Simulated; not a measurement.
System: BaO, space group P6_3/mmc (No. 194) (cell built by us, not taken from a database).

Input of the run:
```
crystal:
  lattice:
    - [3.7725543867, 0.0, 0.0]
    - [-1.8862771933, 3.2671279361, 0.0]
    - [0.0, 0.0, 6.6441999046]
  atoms:
    - { symbol: Ba, position: [0.0, 0.0, 0.0] }
    - { symbol: Ba, position: [0.0, 0.0, 0.5] }
    - { symbol: O, position: [0.3333333333, 0.6666666667, 0.25] }
    - { symbol: O, position: [0.6666666667, 0.3333333333, 0.75] }
kpoints:
  mp_grid: { grid: [6, 6, 4] }
hamiltonian:
  xc: pbesol
scf:
  occupations: { method: fixed }
phonons:
  method: dfpt
  dielectric: true
  qpoints: [[0, 0, 0]]
  rigid_motions: translations
```

Method: Born effective charges by linear response at the zone centre, in units of the proton charge, Cartesian axes of the given cell; DFT, PBEsol, plane waves, PAW. Level: PBEsol, no spin polarisation.

| setting | value |
| --- | --- |
| periodic directions | 3 |
| potentials | PAW |
| wave cutoff | 420 eV |
| k mesh | 6×6×4 |

Predict the mean Born effective charge of each atom. The cases: Ba 1; Ba 2; O 1; O 2.

All are equal in size, 2.79 e, and the charges add up to 0.00 e. Ba 1, Ba 2, O 1 and O 2 are equally anisotropic; for Ba 1: its diagonal components run from 2.73 to 2.91 e.

| atom | mean Born effective charge (e) | Born charge xx (e) | Born charge zz (e) |
| --- | --- | --- | --- |
| Ba 1 | 2.79 | 2.733 | 2.906 |
| Ba 2 | 2.79 | 2.733 | 2.906 |
| O 1 | −2.79 | −2.733 | −2.906 |
| O 2 | −2.79 | −2.733 | −2.906 |

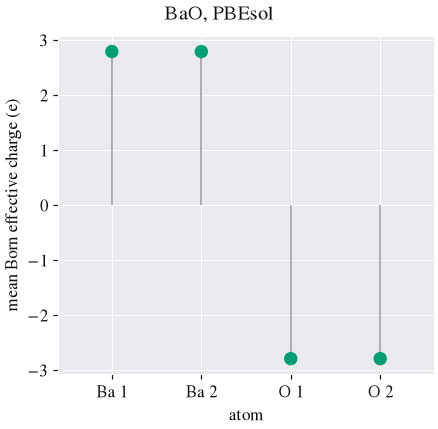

Cost: the PBEsol phonon run behind this took 50 s on 2 threads (processor not recorded). The program was a development build.
